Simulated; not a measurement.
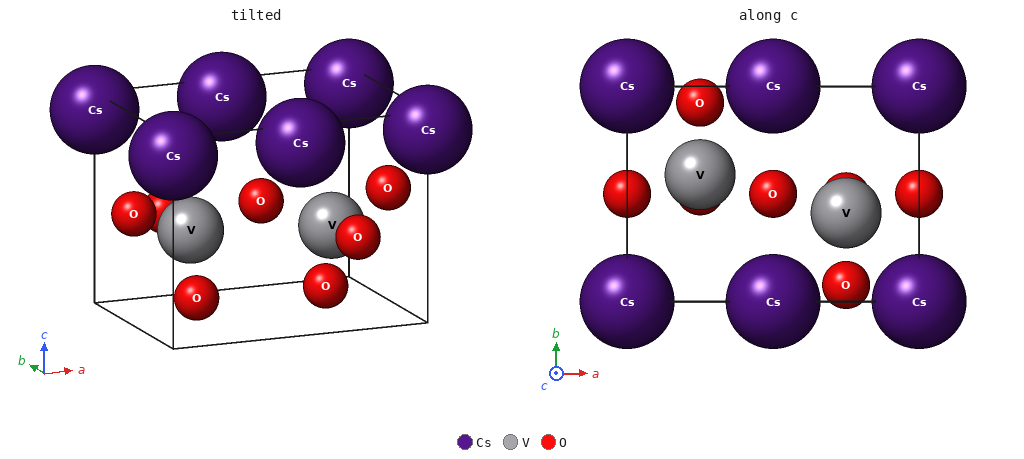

Structure drawing (spheres-only), viewed slightly off an axis and along the c axis. Thin lines show the conventional unit cell, with boundary atoms drawn in all their periodic places.

CsVO3, space group Pma2 (No. 28), a = 6.66 Å, b = 4.91 Å, c = 5.25 Å, α = 90.00°, β = 90.00°, γ = 90.00°.

Theory: DFT, PBEsol, plane waves, PAW. Numerical settings: a basis cut at 420 eV, k-points about 0.40 Å⁻¹ apart, Fermi-Dirac smearing of 0.05 eV, no spin polarisation.

Question: What is the electronic character?

Answer: An insulator at this level, with a gap of 3.17 eV, indirect; the smallest direct gap is 3.38 eV.

It goes back to a structure type filled with these elements by a generator (whether the compound takes this form wasn't checked). What is shown is the relaxed result from DFT, PBEsol, plane waves, PAW.

Timing: the PBEsol relaxation behind this (10 atoms in its input) took 3.9 min of wall time on one NVIDIA H100 GPU, with 2 threads of AMD EPYC 7R13 (Zen 3). The host was shared, so the time is rough. The program was a development build.
